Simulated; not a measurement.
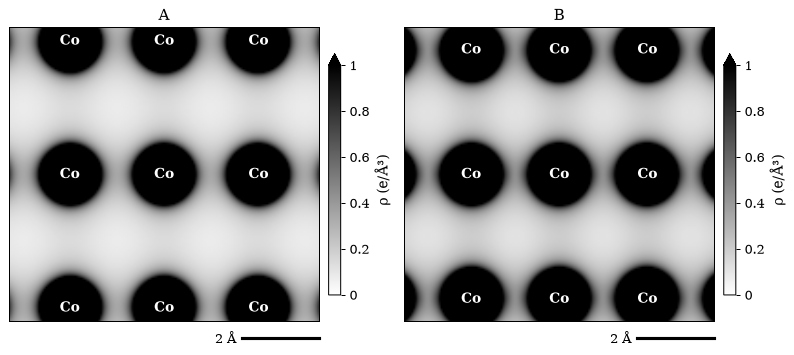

Co. The valence pseudo-density of two cells that differ in size, on the (011) plane of each (indices in the axes of the calculation cell), at one length scale and on one colour scale; one has 11.8 and the other 14.5 Å³ an atom.

The calculation used an electronic-structure code, DFT, BLYP, plane waves (420 eV) with PAW, scalar-relativistic.

The larger cell:

```cif
data_structure
_symmetry_space_group_name_H-M 'P 1'
_symmetry_Int_Tables_number 1
_cell_length_a 2.4391
_cell_length_b 2.4391
_cell_length_c 2.4391
_cell_angle_alpha 90.000
_cell_angle_beta 90.000
_cell_angle_gamma 90.000
_cell_volume 14.51
loop_
_atom_site_label
_atom_site_type_symbol
_atom_site_fract_x
_atom_site_fract_y
_atom_site_fract_z
_atom_site_occupancy
Co1 Co 0.00000 0.00000 0.00000 1
```

The smaller cell: a = 2.278 Å, b = 2.278 Å, c = 2.278 Å, α = 90.00°, β = 90.00°, γ = 90.00°.

Which is the denser cell? Describe the effect of the change.

Panel B is the smaller cell, by 19 % in volume. From the larger cell to the smaller, the shortest Co–Co contact goes from 2.44 to 2.28 Å, and the density at its midpoint from 0.34 to 0.44 e/Å³; the pressure goes from −9 to 20 GPa; the largest moment (Co) goes from 1.9 to 1.6 μB.

Time and hardware: of two timed runs behind this (BLYP equation of state), the shorter took 3.2 s of wall time and the longer 3.6 s, on 2 threads of Arm Neoverse V1. The hosts were shared, and the program was a development build.
